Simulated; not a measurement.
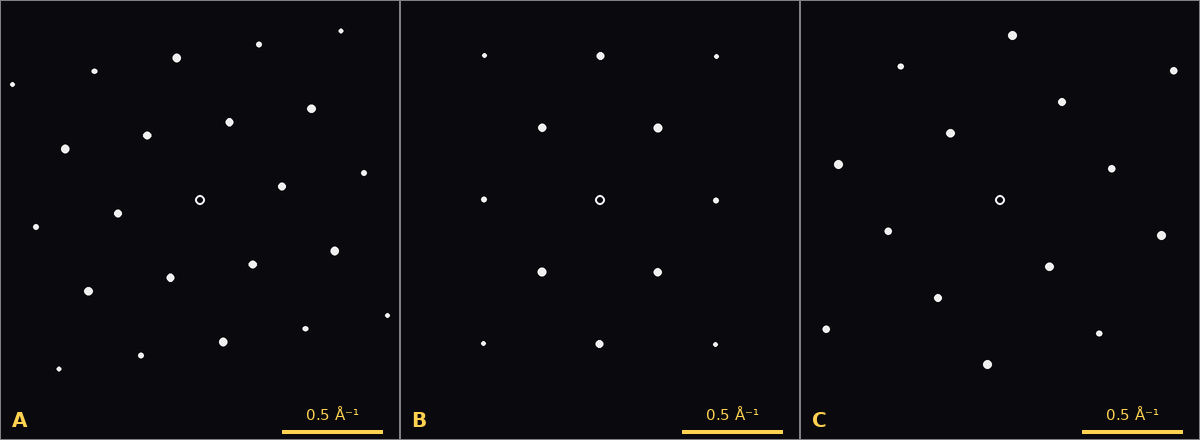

Simulated selected-area electron diffraction patterns (200 kV, kinematic approximation, thin crystal, B = 0.5 Å² for all atoms).

All three come from W, space group P6_3/mmc (No. 194), a = 2.78 Å, c = 4.95 Å (hexagonal axes). Structure: the end point of a relaxation with DFT PBE, scalar-relativistic, plane waves, PAW; the starting structure was generated, so it need not be a known form of this composition.

```cif
data_structure
_symmetry_space_group_name_H-M 'P6_3/mmc'
_symmetry_Int_Tables_number 194
_cell_length_a 2.7765
_cell_length_b 2.7765
_cell_length_c 4.9513
_cell_angle_alpha 90.000
_cell_angle_beta 90.000
_cell_angle_gamma 120.000
_cell_volume 33.05
loop_
_atom_site_label
_atom_site_type_symbol
_atom_site_symmetry_multiplicity
_atom_site_Wyckoff_symbol
_atom_site_fract_x
_atom_site_fract_y
_atom_site_fract_z
_atom_site_occupancy
W1 W 2 d 0.33333 0.66667 0.75000 1
```

Assign the zone axes [001], [201], [211] to A, B and C.

Answer. A is [001]: hexagonal net of 1 -1 0 at d = 2.40 Å and 1 0 0 at d = 2.40 Å, at 60.0°. B is [211]: centred rectangular net of 0 1 -1 at d = 2.16 Å and -1 1 1 at d = 2.16 Å, at 77.7°. C is [201]: centred rectangular net of 0 1 0 at d = 2.40 Å and 1 0 -2 at d = 1.72 Å, at 69.0°.

Run time: the PBE cell relaxation behind this (2 atoms in its input) took 29 s (wall time) on 2 threads (processor not recorded). The program was a development build.
